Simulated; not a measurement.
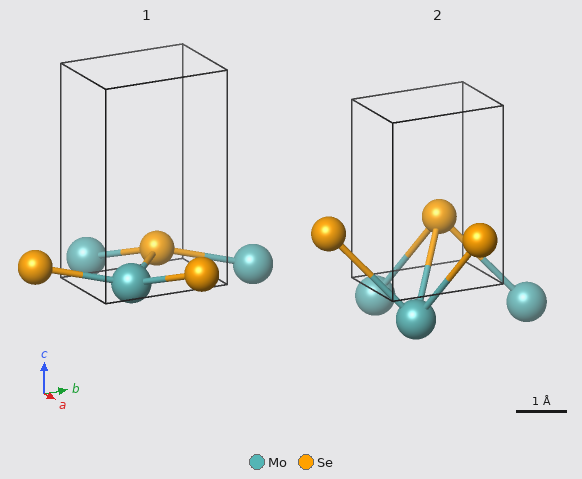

Two geometries of solid MoSe (a generated structure, set up in P3m1), drawn at one scale. One is the start of a relaxation, the other its converged end. Style: ball-and-stick. Shown: the cell of the calculation, slightly off an axis.

These are results of Kohn-Sham DFT of a periodic cell, PBEsol with D4, built-in PAW, not measurements. Settings: plane-wave cutoff 420 eV; k-point mesh 9 × 9 × 6; occupations fermi-dirac; smearing width 0.05 eV; no spin polarisation; cell and atoms relaxed; force threshold 0.01 eV/Å; at most 40 steps.

> Which of the two is the end point?

Structure 2 is the relaxed one. The run lets cell and atoms move. The largest moves relative to the cell, 0.74 Å, are those of Mo and Se atoms. By element the largest moves are Mo 0.74 Å, Se 0.74 Å. Cell: a = b 3.471 → 3.157 Å (−9.0 %), c 4.373 → 3.636 Å (−16.8 %). Volume −31.2 %. Some distances before and after: Mo–Se 4.444 → 2.574 Å, Mo–Se 2.045 → 2.574 Å, Se–Se 3.471 → 3.157 Å. New near contacts form: Mo–Se (4.44 → 2.57 Å). Bond angles that change, for instance: Mo–Se–Mo 116.1° → 75.6°, Se–Mo–Se 116.1° → 75.6°. The space group (tolerance 0.01 Å) goes from P3m1 (No. 156) to P-6m2 (No. 187). Over 16 accepted moves (19 points after the start) the energy falls by 3249 meV per atom. The largest force component goes from 5.9 to under 0.0001 eV/Å. Pressure: 63.40 GPa at the start and 0.00 GPa at the end. The line search rejected the trial step at point 8 of the run, counted from 0. The SCF was repeated twice at an unchanged geometry on a basis and grid sized afresh for the cell, which shifted the energy by 0.7 meV per atom at most.

The PBEsol+D4 cell relaxation behind this (2 atoms in its input) took 1.9 min (wall time) on 2 threads of Intel Xeon at 2.5 GHz (Skylake/Cascade Lake), with a peak memory of 0.43 GiB. Launch command: `dft run input.yaml --threads 2 --pin off --max-ram 5632MiB --backend cpu --events-out ev --progress --plain --runs-dir out`. The host was shared, and the program was a development build.
